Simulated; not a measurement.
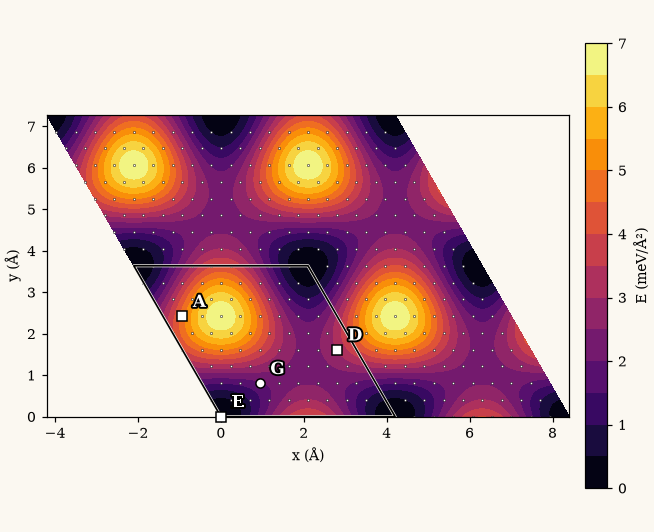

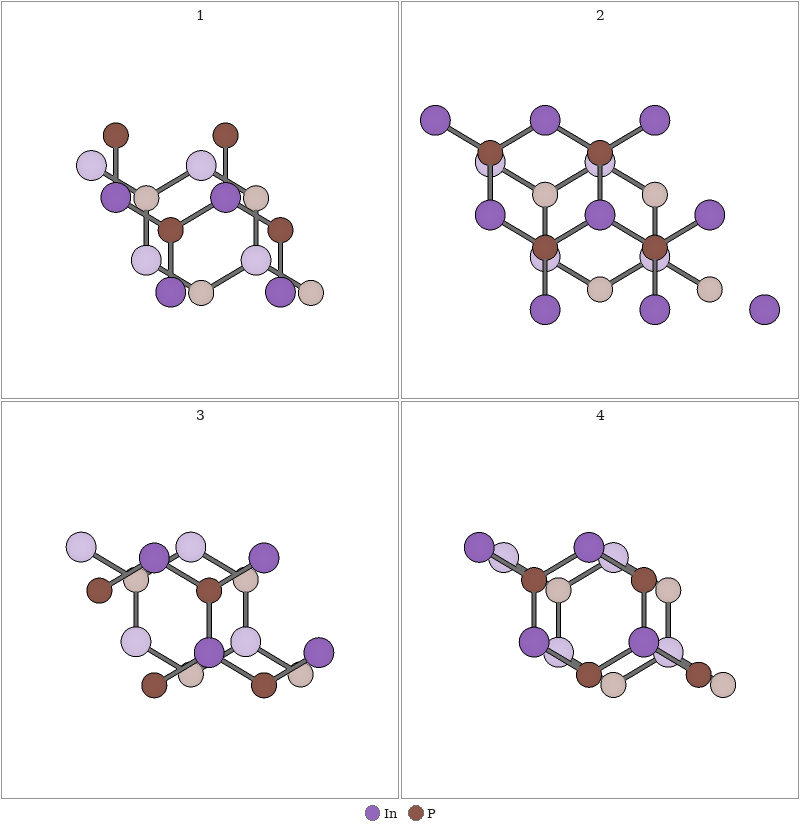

A bilayer of two InP sheets of the honeycomb type (4 atoms in the cell). 
- The upper layer of a bilayer is slid over the lower one; relaxed at each slide: nothing; the origin of the map has P4 above In1; the distance between the facing planes is held at 3.96 Å.
- Places are given modulo a cell vector. The map is drawn in real space over the plane of the slide.
- The scan uses a 9 × 9 grid; 19 points were computed and 62 follow by symmetry.
- Energies are in meV/Å², from the lowest grid point.
- At a held distance the lowest stacking need not be the one that binds best once the distance relaxes.
- All numbers below come from DFT PBE+D3(BJ), scalar-relativistic, plane waves, PAW. Settings: cutoff 420 eV, k-mesh 9×9×1, gaussian smearing 0.05 eV, no spin polarisation.

In the figure: filled contours, dots at the grid points, the outline of one cell of the 2 × 2 shown, lettered points. Between grid points the surface is interpolated. The numbered pictures are the structures at these points, in random order. They are seen from 5° off the normal. The lower layer is drawn fainter.

Question: Which structure belongs to which point?

Answer: A is structure 4: (1/9, 6/9) of the cell vectors, 4.68 meV/Å²; D is structure 3: (8/9, 4/9) of the cell vectors, 3.01 meV/Å²; E is structure 2: (0/9, 0/9) of the cell vectors, 0.00 meV/Å²; G is structure 1: (3/9, 2/9) of the cell vectors, 1.92 meV/Å².

PAW datasets: the set soft_1.

Timing: the run behind this (4 atoms in its input) needed 4.3 min on one thread of Intel Xeon Platinum 8488C (Sapphire Rapids). The command was `dft run input.yaml --threads 1 --pin off --max-ram 3072MiB --backend cpu --events-out ev --progress --plain --runs-dir out`. The host was shared with other jobs. The program was a development build.
